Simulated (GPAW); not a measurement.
# H-SnSn-H chair monolayer: work function by functional and basis, part 2 of 2

Aim: the work function of both faces of H-SnSn-H chair monolayer, and its spread over functionals and bases. Where a layer proves gapped, the work function hangs on where the smearing puts the Fermi level, and the band edges take its place.

GPAW 26.7.0; GPAW, PAW setups; layer in a repeated cell with vacuum, relaxation of atoms and in-plane cell (the session's first sound run).

So far, upper work function (eV): step 3 (the slab's potential, PBE, GPAW) 4.74; step 4 (LDA) 4.95; step 5 (revPBE) 4.66.

## 6. Self-consistent run: xc = "RPBE"

Level of this step: GPAW, PAW setups; slab in vacuum (GPAW).

The same geometry under RPBE, to see how far the functional moves the levels against the vacuum.

run.py reads:

```python
import json
import numpy as np
from ase import Atoms
from gpaw import GPAW, PW

slab = Atoms(
    ['H', 'Sn', 'Sn', 'H'],
    positions=[
        [2.35161, 1.35770, 7.00000],
        [2.35161, 1.35770, 8.73484],
        [0.00000, 2.71541, 9.55810],
        [0.00000, 2.71541, 11.29294]],
    cell=[[4.70321, -0.0, 0.0], [-2.35161, 4.0731, 0.0], [0.0, 0.0, 18.2929]],
    pbc=[True, True, False])

slab.calc = GPAW(mode=PW(500), xc='RPBE', kpts={'size': (9, 9, 1), 'gamma': True},
                 occupations={'name': 'fermi-dirac', 'width': 0.05}, nbands='200%',
                 convergence={'density': 1e-05}, maxiter=200,
                 poissonsolver={'dipolelayer': 'xy'},
                 symmetry={'tolerance': 1e-3}, txt='slab.txt')
result = {}
energy = slab.get_potential_energy()
fermi = slab.calc.get_fermi_level()
v = slab.calc.get_electrostatic_potential().mean((0, 1)) - fermi
n = slab.calc.get_pseudo_density().mean((0, 1))
L = slab.cell[2, 2]
z = np.arange(len(v)) * L / len(v)
low, high = slab.positions[:, 2].min(), slab.positions[:, 2].max()
below, above = np.interp([low - 4.8, high + 4.8], z, v)
slopes = [np.interp(x, z, np.gradient(v, z)) for x in (low - 4.8, high + 4.8)]
eps = np.array([[slab.calc.get_eigenvalues(k, s) for k in range(len(slab.calc.get_ibz_k_points()))]
                for s in range(slab.calc.get_number_of_spins())]) - fermi
top, bottom = eps[eps < 0].max(), eps[eps > 0].min()
dipole = slab.get_dipole_moment()[2]
print(f'energy {energy:.4f} eV, Fermi level {fermi:.4f} eV, dipole {dipole:.5f} e A')
print(f'potential 4.8 A off the faces, from the Fermi level: lower {below:.4f} eV, upper {above:.4f} eV')
print(f'slope of the potential there: lower {slopes[0]:.5f}, upper {slopes[1]:.5f} eV/A')
print(f'nearest levels on the mesh: {top:.4f} and {bottom:.4f} eV')
print('magnetic moment', round(slab.get_magnetic_moment(), 3))
result.update(energy=energy, fermi=fermi, dipole=dipole, below=below, above=above, slopes=slopes, edges=[top, bottom],
              z=z.tolist(), v=v.tolist(), n=n.tolist(), positions=slab.positions.tolist(),
              forces=slab.get_forces(apply_constraint=False).tolist(), moments=slab.get_magnetic_moments().tolist())
json.dump(result, open('result.json', 'w'))
```

Run with:

```bash
$ OMP_NUM_THREADS=1 OPENBLAS_NUM_THREADS=1 python run.py
```

Output:

```text
energy -13.3752 eV, Fermi level -2.7099 eV, dipole 0.00025 e A
potential 4.8 A off the faces, from the Fermi level: lower 4.6662 eV, upper 4.6633 eV
slope of the potential there: lower -0.00003, upper 0.00003 eV/A
nearest levels on the mesh: -0.2819 and 0.2445 eV
magnetic moment 0.0
```

Elapsed: 51 s, on 1 thread of Arm Neoverse V1, shared host; peak memory 0.29 GiB.

Numbers from this step:

```yaml
levels_nearest_the_fermi_level_on_the_mesh: -0.2819, 0.2445 eV from the Fermi level
upper_work_function: 4.663 eV
lower_work_function: 4.666 eV
upper_ionisation_energy: 4.945 eV
```

Electrostatic potential energy of an electron (without an applied field's), less the Fermi level, planar mean against z:

| z (Å) | electrostatic potential energy of an electron (without an applied field's), less the Fermi level, planar mean (eV) |
| --- | --- |
| 0 | 4.66 |
| 1 | 4.67 |
| 2 | 4.67 |
| 3 | 4.67 |
| 4 | 4.67 |
| 5 | 4.66 |
| 6 | 4.55 |
| 7 | 2.96 |
| 8 | -0.604 |
| 9 | -12.0 |
| 10 | -4.82 |
| 11 | 3.05 |
| 12 | 4.38 |
| 13 | 4.65 |
| 14 | 4.66 |
| 15 | 4.66 |
| 16 | 4.66 |
| 17 | 4.66 |
| 18 | 4.66 |

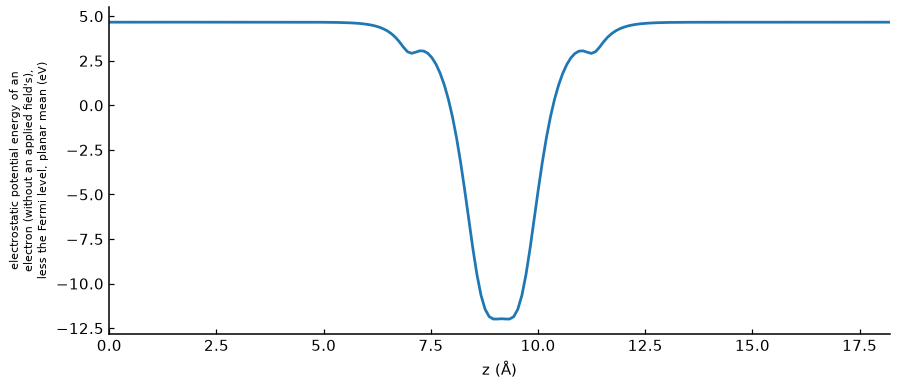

Electrostatic potential energy of an electron (without an applied field's), less the Fermi level, planar mean, plotted against z.

The highest filled level lies 0.282 eV under the Fermi level, so the ionisation energy from the upper face is 4.663 + 0.282 = 4.945 eV, against 4.999 eV in the base run.

## 7. OptPBE vdW: xc = "optPBE-vdW"

The same geometry under optPBE-vdW, to see how far the functional moves the levels against the vacuum (the van der Waals functionals take revPBE setups).

run.py, as its differences from that of step 6:

```diff
@@ -15,3 +15,3 @@
 
-slab.calc = GPAW(mode=PW(500), xc='RPBE', kpts={'size': (9, 9, 1), 'gamma': True},
+slab.calc = GPAW(mode=PW(500), xc='optPBE-vdW', kpts={'size': (9, 9, 1), 'gamma': True},
                  occupations={'name': 'fermi-dirac', 'width': 0.05}, nbands='200%',
```

Output:

```text
energy -44.5784 eV, Fermi level -2.9560 eV, dipole 0.00025 e A
potential 4.8 A off the faces, from the Fermi level: lower 4.9480 eV, upper 4.9451 eV
slope of the potential there: lower -0.00003, upper 0.00003 eV/A
nearest levels on the mesh: -0.2222 and 0.1845 eV
magnetic moment 0.0
```

It took 68 s on 1 thread; peak memory 0.59 GiB.

Numbers from this step:

| Quantity | Value |
| --- | --- |
| levels nearest the Fermi level on the mesh | -0.2222, 0.1845 eV from the Fermi level |
| upper work function | 4.945 eV |
| lower work function | 4.948 eV |
| upper ionisation energy | 5.167 eV |

The highest filled level lies 0.222 eV under the Fermi level, so the ionisation energy from the upper face is 4.945 + 0.222 = 5.167 eV, against 4.999 eV in the base run.

## 8. Self-consistent run: xc = "vdW-DF2"

The same geometry under vdW-DF2, to see how far the functional moves the levels against the vacuum (the van der Waals functionals take revPBE setups).

run.py, as its differences from that of step 7:

```diff
@@ -15,3 +15,3 @@
 
-slab.calc = GPAW(mode=PW(500), xc='optPBE-vdW', kpts={'size': (9, 9, 1), 'gamma': True},
+slab.calc = GPAW(mode=PW(500), xc='vdW-DF2', kpts={'size': (9, 9, 1), 'gamma': True},
                  occupations={'name': 'fermi-dirac', 'width': 0.05}, nbands='200%',
```

Output:

```text
energy -213.2896 eV, Fermi level -3.1087 eV, dipole 0.00025 e A
potential 4.8 A off the faces, from the Fermi level: lower 5.1459 eV, upper 5.1430 eV
slope of the potential there: lower -0.00003, upper 0.00003 eV/A
nearest levels on the mesh: -0.1602 and 0.1207 eV
magnetic moment 0.0
```

Elapsed: 62 s, on 1 thread; peak memory 0.59 GiB.

Numbers from this step:

- levels nearest the Fermi level on the mesh: -0.1602, 0.1207 eV from the Fermi level
- upper work function: 5.143 eV
- lower work function: 5.146 eV

The highest filled level lies 0.160 eV under the Fermi level, so the ionisation energy from the upper face is 5.143 + 0.160 = 5.303 eV, against 4.999 eV in the base run.

## 9. Real-space grid: mode = "fd"

A real-space grid is a second complete basis, so it checks the plane-wave result.

run.py, as its differences from that of step 8:

```diff
@@ -3,3 +3,3 @@
 from ase import Atoms
-from gpaw import GPAW, PW
+from gpaw import GPAW
 
@@ -15,3 +15,3 @@
 
-slab.calc = GPAW(mode=PW(500), xc='vdW-DF2', kpts={'size': (9, 9, 1), 'gamma': True},
+slab.calc = GPAW(mode='fd', h=0.18, xc='PBE', kpts={'size': (9, 9, 1), 'gamma': True},
                  occupations={'name': 'fermi-dirac', 'width': 0.05}, nbands='200%',
```

Output:

```text
energy -14.1249 eV, Fermi level -4.7429 eV, dipole 0.00023 e A
potential 4.8 A off the faces, from the Fermi level: lower 4.7444 eV, upper 4.7415 eV
slope of the potential there: lower -0.00000, upper 0.00000 eV/A
nearest levels on the mesh: -0.2590 and 0.2217 eV
magnetic moment 0.0
```

The job ended after 2.6 min (1 thread; peak memory 0.75 GiB).

This step gave:

- dipole along the normal: 2.29e-4 e·Å
- levels nearest the Fermi level on the mesh: -0.2590, 0.2217 eV from the Fermi level
- upper work function: 4.741 eV
- lower work function: 4.744 eV
- upper ionisation energy: 5.000 eV

Electrostatic potential energy of an electron (without an applied field's), less the Fermi level, planar mean against z:

| z (Å) | electrostatic potential energy of an electron (without an applied field's), less the Fermi level, planar mean (eV) |
| --- | --- |
| 0 | 4.74 |
| 1 | 4.74 |
| 2 | 4.74 |
| 3 | 4.74 |
| 4 | 4.74 |
| 5 | 4.74 |
| 6 | 4.63 |
| 7 | 3.06 |
| 8 | -0.472 |
| 9 | -11.9 |
| 10 | -4.68 |
| 11 | 3.17 |
| 12 | 4.47 |
| 13 | 4.73 |
| 14 | 4.74 |
| 15 | 4.74 |
| 16 | 4.74 |
| 17 | 4.74 |
| 18 | 4.74 |

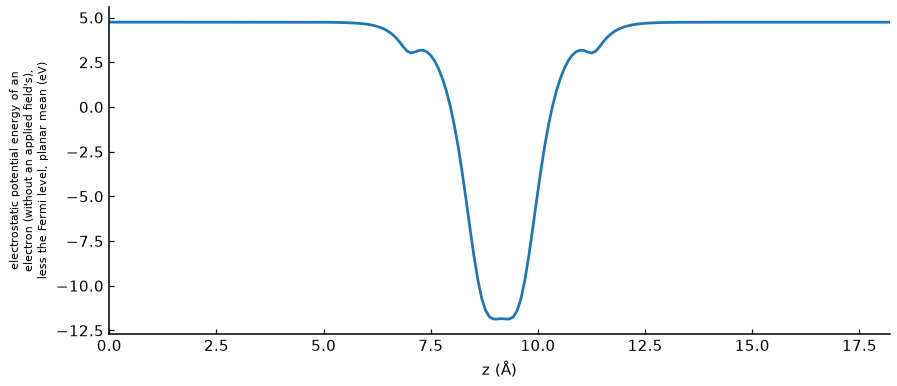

Electrostatic potential energy of an electron (without an applied field's), less the Fermi level, planar mean, plotted against z.

The highest filled level lies 0.259 eV under the Fermi level, so the ionisation energy from the upper face is 4.741 + 0.259 = 5.000 eV, against 4.999 eV in the base run.

## 10. Atomic orbitals: mode = "lcao"

Atom-centred orbitals end a few angstrom from the surface, which tests how much the density's tail matters.

run.py, as its differences from that of step 9:

```diff
@@ -15,4 +15,4 @@
 
-slab.calc = GPAW(mode='fd', h=0.18, xc='PBE', kpts={'size': (9, 9, 1), 'gamma': True},
-                 occupations={'name': 'fermi-dirac', 'width': 0.05}, nbands='200%',
+slab.calc = GPAW(mode='lcao', basis='dzp', h=0.18, xc='PBE', kpts={'size': (9, 9, 1), 'gamma': True},
+                 occupations={'name': 'fermi-dirac', 'width': 0.05}, nbands='120%',
                  convergence={'density': 1e-05}, maxiter=200,
```

Output:

```text
energy -13.2296 eV, Fermi level -4.5933 eV, dipole 0.00023 e A
potential 4.8 A off the faces, from the Fermi level: lower 4.5948 eV, upper 4.5919 eV
slope of the potential there: lower -0.00000, upper -0.00000 eV/A
nearest levels on the mesh: -0.2807 and 0.2433 eV
magnetic moment 0.0
```

Wall time 23 s (1 thread); peak memory 0.31 GiB.

Numbers from this step:

| Quantity | Value |
| --- | --- |
| levels nearest the Fermi level on the mesh | -0.2807, 0.2433 eV from the Fermi level |
| upper work function | 4.592 eV |
| lower work function | 4.595 eV |
| upper ionisation energy | 4.873 eV |

The highest filled level lies 0.281 eV under the Fermi level, so the ionisation energy from the upper face is 4.592 + 0.281 = 4.873 eV, against 4.999 eV in the base run.

## 11. The ladder

Times are for 1 thread of Arm Neoverse V1, shared host. The runs compared:

| no. | run | upper work function (eV) | lower work function (eV) | time | memory (GiB) |
| --- | --- | --- | --- | --- | --- |
| 1 | pw | 4.741 | 4.744 | 51 s | 0.29 |
| 2 | LDA | 4.954 | 4.957 | 48 s | 0.28 |
| 3 | revPBE | 4.658 | 4.661 | 52 s | 0.3 |
| 4 | RPBE | 4.663 | 4.666 | 51 s | 0.29 |
| 5 | optPBE vdW | 4.945 | 4.948 | 68 s | 0.59 |
| 6 | vdW DF2 | 5.143 | 5.146 | 62 s | 0.59 |
| 7 | fd | 4.741 | 4.744 | 2.6 min | 0.75 |
| 8 | lcao | 4.592 | 4.595 | 23 s | 0.31 |

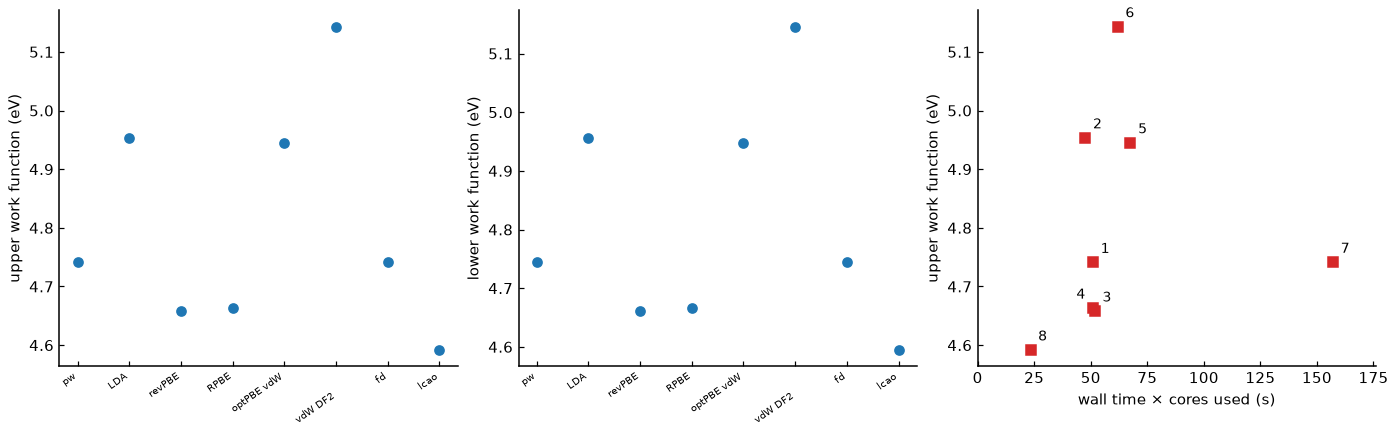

The series as plots; the last panel sets the first result against cost, with the runs numbered as in the table.

## 12. Side by side

Results and costs are gathered.

This step: comparison of work functions, dipole and cost (GPAW 26.7.0).

Ladder, by row:

| step | code | work function, upper (eV) | work function, lower (eV) | dipole (e Å) | wall time (s) | peak memory (GiB) | threads |
| --- | --- | --- | --- | --- | --- | --- | --- |
| pw | GPAW | 4.741 | 4.744 | 2.50e-4 | 51.02 | 0.29 | 1 |
| LDA | GPAW | 4.954 | 4.957 | 2.53e-4 | 47.62 | 0.28 | 1 |
| revPBE | GPAW | 4.658 | 4.661 | 2.49e-4 | 51.79 | 0.3 | 1 |
| RPBE | GPAW | 4.663 | 4.666 | 2.49e-4 | 51 | 0.29 | 1 |
| optPBE-vdW | GPAW | 4.945 | 4.948 | 2.49e-4 | 67.57 | 0.59 | 1 |
| vdW-DF2 | GPAW | 5.143 | 5.146 | 2.49e-4 | 61.94 | 0.59 | 1 |
| fd | GPAW | 4.741 | 4.744 | 2.29e-4 | 157.1 | 0.75 | 1 |
| lcao | GPAW | 4.592 | 4.595 | 2.29e-4 | 23.37 | 0.31 | 1 |

## 13. Summary of results

| Quantity | Value |
| --- | --- |
| work function, both faces (Fermi level placed in the gap by the smearing) | 4.74 eV |
| ionisation energy from the upper face (highest filled level on the mesh) | 5.00 eV |
| electron affinity from the upper face (lowest empty Kohn-Sham level on the mesh) | 4.52 eV |
| dipole along the normal | 2.5e-4 e Å |

**Reading.** With plane waves and PBE the ionisation energy from the upper face is 5.00 eV and the Kohn-Sham electron affinity 4.52 eV. The levels nearest the Fermi level on the mesh lie 0.479 eV apart, so the slab is gapped there: the smearing puts the Fermi level inside the gap, and from either face the ionisation energy is the work function plus 0.26 eV. Both are Kohn-Sham levels on the mesh, and semilocal gaps are too small, so the affinity tends to come out too large and the ionisation energy too small. Work functions of a gapped slab move with the place of the Fermi level in the gap; over the runs without a planted fault the highest filled level on the mesh lies 4.87 (lcao) to 5.30 eV (vdW-DF2) under the upper vacuum level. The small printed dipole stands for a step of -2.4 meV from the lower to the upper face, and the probes find -2.9 meV; values this small are near the numerical noise of both. The layer's cell and atoms come from the relaxation; spin-orbit coupling and temperature are left out.

[Logs are printed without paths, hosts, clocks, repeated set-up lines and the standing remarks that a program may print on its own settings, such as how far it seeks lower states.]

[Hosts, paths, dates, database ids (printed as entryN), source tags and the programs' standing remarks are cut or masked in the printed files.]
